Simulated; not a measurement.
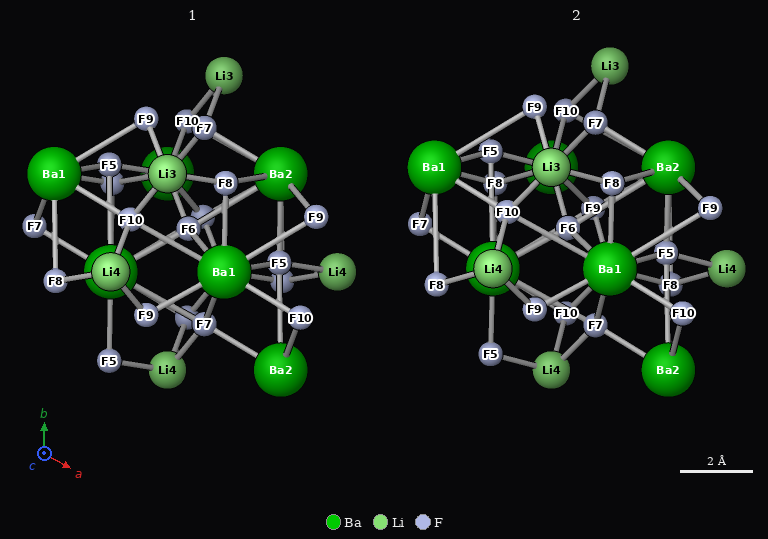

Two geometries of crystalline BaLiF3 (built on the NaNbO3-148 type type), drawn at one scale. One is the start of a relaxation, the other its converged end. The picture is a ball-and-stick view of the atoms within 5.0 Å of the atom that moves most (axes of the conventional cell (3 times the calculation's cell)), seen along the c axis. Lengths and directions refer to the drawn axes.

The calculation used an electronic-structure code, DFT, r2SCAN+rVV10, plane waves, PAW. (plane-wave cutoff 500 eV; k-point mesh 6 × 6 × 6; occupations fermi dirac; smearing width 0.03 eV; no spin polarisation; cell and atoms relaxed; force threshold 0.01 eV/Å; at most 120 steps)

Which geometry has the lower energy?

Answer. Structure 1 is the relaxed one. The energy falls by 6.8 meV per atom in 7 accepted moves (8 points after the start). The largest force component goes from 0.16 to 0.004 eV/Å. The pressure goes from 0.12 to 0.03 GPa. The SCF was repeated once at an unchanged geometry on a basis and grid sized afresh for the cell, which shifted the energy by 0.5 meV per atom at most. The largest moves relative to the cell, 0.18 Å, are those of F5, F6, F7, F8, F9 and F10. F6 goes roughly along [1 1 0]. By element the largest moves are F 0.18 Å, Ba 0.08 Å, Li 0.05 Å. The volume changes by −5.4 %, with a = b 5.689 → 5.510 Å (−3.1 %), c 15.748 → 15.874 Å (+0.8 %). Some distances before and after: Ba1–F10 3.367 → 3.074 Å, Ba1–F10 (another image) 2.502 → 2.569 Å, Li3–F5 2.190 → 2.133 Å, Li3–F10 2.041 → 1.992 Å. Among the angles between lasting bonds that change: F5–Li4–F10 109.2° → 120.0°, Ba2–F10–Li3 149.0° → 156.3°, F5–Li4–F9 153.7° → 146.6°. The space group stays R-3 (No. 148). Cost: 110 s on 4 threads of Intel(R) Xeon(R) Platinum 8259CL CPU @ 2.50GHz (Skylake/Cascade Lake), on a shared host, peak memory 1.4 GiB.
